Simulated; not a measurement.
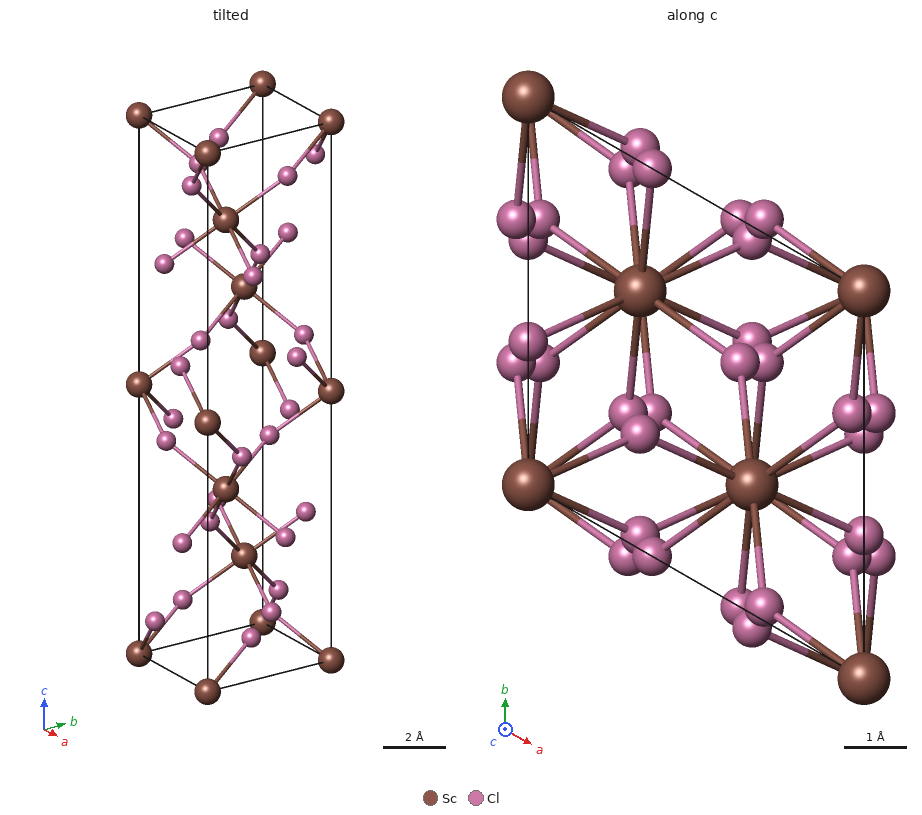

View slightly off an axis and along the c axis, drawn as a ball-and-stick model. The box is the conventional unit cell; atoms on or close to its faces, edges and corners are drawn wherever they repeat. Cell: a = 6.34 Å, b = 6.34 Å, c = 17.93 Å, α = 90.00°, β = 90.00°, γ = 120.00°.

The structure is a generated cell, made by putting these elements into a known structure type (the compound may or may not exist in this form); no relaxation was done. A calculation with the program used it as input.

**Notes on the structure:**

The structure is one of ScCl3. The atoms follow space group R-3c (No. 167); the Bravais lattice is rhombohedral (trigonal R). Counting shared atoms by their share gives 6 Sc, 18 Cl, or 24 atoms. The coordination shell of Sc holds six Cl in an octahedral arrangement at about 2.5 Å. Each Cl has two Sc in a bent arrangement at about 2.5 Å. The bonds build a three-dimensional framework.

The numbers come from DFT, PAW plane waves, r2SCAN, using E_cut = 500 eV, k-points about 0.24 Å⁻¹ apart, Methfessel-Paxton smearing of 0.26 eV, no spin polarisation.

**What does the calculation say: metal or gapped?**

An insulator at this level, with a gap of 3.58 eV on the k-mesh.

**What net charge does each kind of atom have (Bader)?**

Sc +2.04 e; Cl -0.68 e.

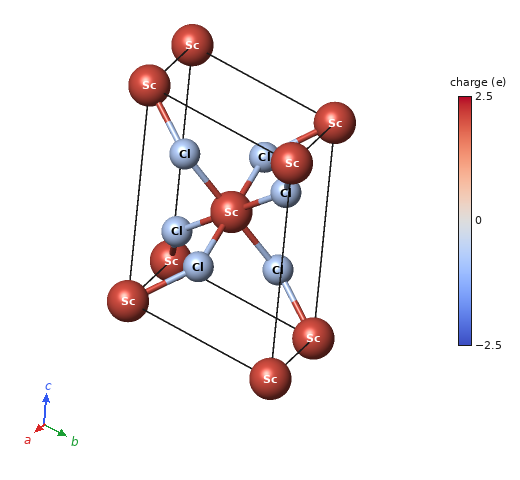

The atoms coloured by those charges. The run's cell of 8 atoms is drawn, so axes and origin can differ from the first picture.

**Is this the optimised geometry for these settings?**

No. The largest force is 0.10 eV/Å, on Cl. The pressure is -0.9 GPa, so the cell would contract. The stress isn't hydrostatic: its largest component is 2.3 GPa in size.

Timing: the run behind this (8 atoms in its input) took 73 s of wall time on one thread (processor not recorded). The program was a development build.
